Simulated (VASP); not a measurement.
**Energy of Si along an even scaling of the cell**

System: Si (2 atoms in the cell).
Method: Kohn-Sham DFT of a periodic cell, r2SCAN, VASP PAW PBE potentials, recommended, no spin polarisation (VASP 6.6.1).

The 7 runs differ only in the geometry, by an even scaling of the cell at fixed fractional positions. The structure was built on a prototype by a generator; it need not be a known phase.

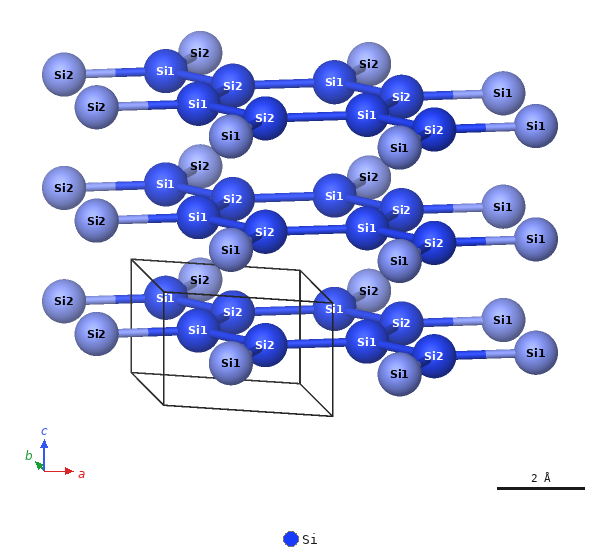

Figure 1. The structure of run 4 (ball-and-stick view of the cell of the calculation, repeated 2 × 2 × 3, seen slightly off an axis; neighbours outside the cell are drawn fainter; atoms are numbered from 1 in the order of the input).

### INCAR of run 4
```
SYSTEM = Si
PREC = Accurate ; ENCUT = 520
EDIFF = 1E-6 ; ISMEAR = -1
SIGMA = 0.05 ; LREAL = .FALSE.
LASPH = .TRUE. ; NELM = 100
ALGO = Normal ; ISIF = 2
LWAVE = .FALSE. ; LCHARG = .TRUE.
METAGGA = R2SCAN ; LMIXTAU = .TRUE.
LELF = .TRUE. ; LVHAR = .TRUE.
NBANDS = 11
```

### KPOINTS of run 4
```
Automatic mesh
0
G
  8 8 10
  0 0 0
```

### POSCAR of run 4
```
Si
1.0
    4.1209500000      0.0000000000      0.0000000000
   -2.0604700000      3.5688500000      0.0000000000
    0.0000000000      0.0000000000      2.6547900000
Si
2
Direct
    0.3333300000      0.6666700000      0.5000000000
    0.6666700000      0.3333300000      0.5000000000
```

Command:
```bash
cat potpaw_PBE.64/Si/POTCAR > POTCAR
mpirun -np 1 vasp_std > vasp.out
```

Lattice vectors (Å) and fractional positions of run 4:
```
   4.120950    0.000000    0.000000
  -2.060470    3.568850    0.000000
   0.000000    0.000000    2.654790
Si  0.333330  0.666670  0.500000
Si  0.666670  0.333330  0.500000
```

Run 3 has the same physical settings and fractional positions; its lattice vectors (Å) are:
```
   4.093292    0.000000    0.000000
  -2.046641    3.544897    0.000000
   0.000000    0.000000    2.636972
```

### Results, with one run withheld

| run | volume per atom (Å³) | free energy per atom, from the lowest run given (meV) | pressure (GPa) |
| --- | --- | --- | --- |
| 1 | 18.351 | 11.65 | 4.69 |
| 2 | 18.741 | 2.92 | 2.52 |
| 3 | 19.132 | ? | ? |
| 4 | 19.522 | 0.00 | −1.19 |
| 5 | 19.913 | 4.87 | −2.78 |
| 6 | 20.303 | 13.41 | −4.20 |
| 7 | 20.693 | 25.23 | −5.47 |

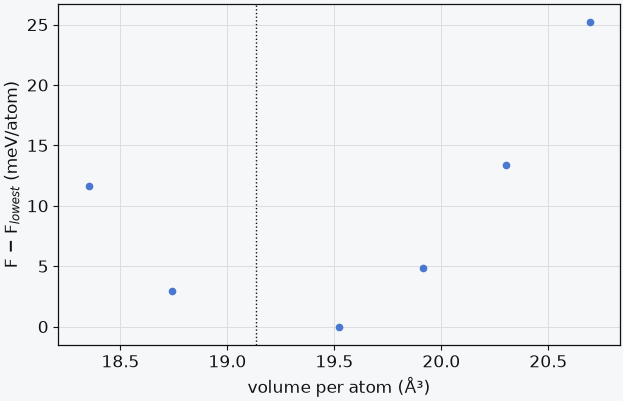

Figure 2. Free energy per atom of the runs given; the dotted line marks run 3.

Fit the runs given and predict run 3.

A cubic polynomial in V^(−2/3) (the Birch–Murnaghan form), fitted to the 6 runs given, misses them by at most 0.01 meV per atom. With x = V^(−2/3) − 0.13776 Å⁻², it reads F = 0.27876 − 1785.6 x + 6.1529e+05 x² + 3.6806e+05 x³ (meV per atom). At run 3 it gives −0.80 meV per atom, and the run itself gives −0.80. The slope of the fit gives a pressure −dF/dV of 0.56 GPa there, and the run prints 0.57 GPa. The fit has its minimum at 19.253 Å³ per atom, where V d²F/dV² gives 88.4 GPa. Cell shape and fractional positions are held, so this is the stiffness under even scaling; the relaxed bulk modulus wasn't computed.

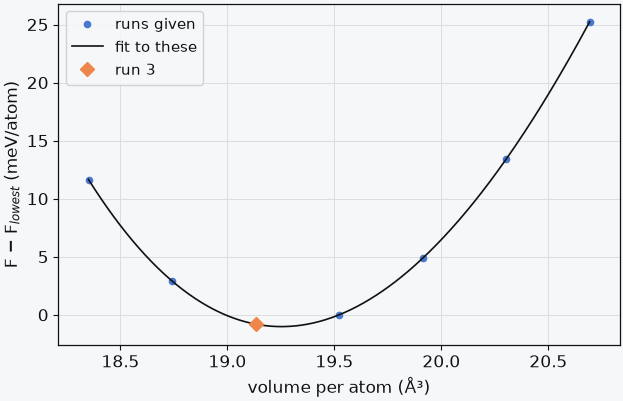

Figure 3. The fit and the withheld run.

### OSZICAR and lines of OUTCAR (run 3)
```
N       E                     dE             d eps       ncg     rms          rms(c)
DAV:   1     0.263753760368E+01    0.26375E+01   -0.36006E+03  2016   0.847E+02
DAV:   2    -0.175227649403E+02   -0.20160E+02   -0.19445E+02  2968   0.869E+01
DAV:   3    -0.178161790214E+02   -0.29341E+00   -0.28959E+00  2736   0.132E+01
DAV:   4    -0.178176024224E+02   -0.14234E-02   -0.14234E-02  3160   0.958E-01
DAV:   5    -0.178176042420E+02   -0.18196E-05   -0.18192E-05  2816   0.245E-02    0.542E+00
DAV:   6    -0.166044947409E+02    0.12131E+01   -0.13077E-01  2424   0.303E+00    0.368E+00
DAV:   7    -0.167873060736E+02   -0.18281E+00   -0.24262E-01  2032   0.335E+00    0.641E-01
DAV:   8    -0.165984940542E+02    0.18881E+00   -0.62844E-02  2152   0.226E+00    0.299E-01
DAV:   9    -0.165885403365E+02    0.99537E-02   -0.77529E-03  2528   0.990E-01    0.679E-01
DAV:  10    -0.165997222552E+02   -0.11182E-01   -0.17766E-02  2104   0.128E+00    0.586E-02
DAV:  11    -0.166000201747E+02   -0.29792E-03   -0.60885E-04  2816   0.259E-01    0.151E-02
DAV:  12    -0.165999850714E+02    0.35103E-04   -0.13578E-04  2368   0.109E-01    0.184E-02
DAV:  13    -0.166000148756E+02   -0.29804E-04   -0.42235E-06  2992   0.187E-02    0.142E-02
DAV:  14    -0.166000556524E+02   -0.40777E-04   -0.34292E-05  2264   0.552E-02    0.191E-03
DAV:  15    -0.166000559420E+02   -0.28968E-06   -0.10985E-06  2448   0.108E-02    0.803E-04
DAV:  16    -0.166000559269E+02    0.15127E-07   -0.14640E-08  1784   0.136E-03
   1 F= -.16600056E+02 E0= -.16597136E+02  d E =-.583966E-02
[... from OUTCAR:]
  free energy    TOTEN  =       -16.60005593 eV
  energy without entropy =      -16.59421627  energy(sigma->0) =      -16.59713610
 E-fermi :   6.4217     XC(G=0): -10.1711     alpha+bet :-12.5366
  free  energy   TOTEN  =       -16.6000559269 eV
  energy  without entropy=      -16.5942162665  energy(sigma->0) =      -16.59713610
```

Wall-clock times with 2 atoms in the input: r2SCAN equation of state (6 runs), 84 to 91 s each; r2SCAN single point, 1.9 min. They ran on one MPI rank of AMD EPYC 9R45 (Zen 5). This isn't a like-for-like benchmark. The hosts were shared with other jobs.
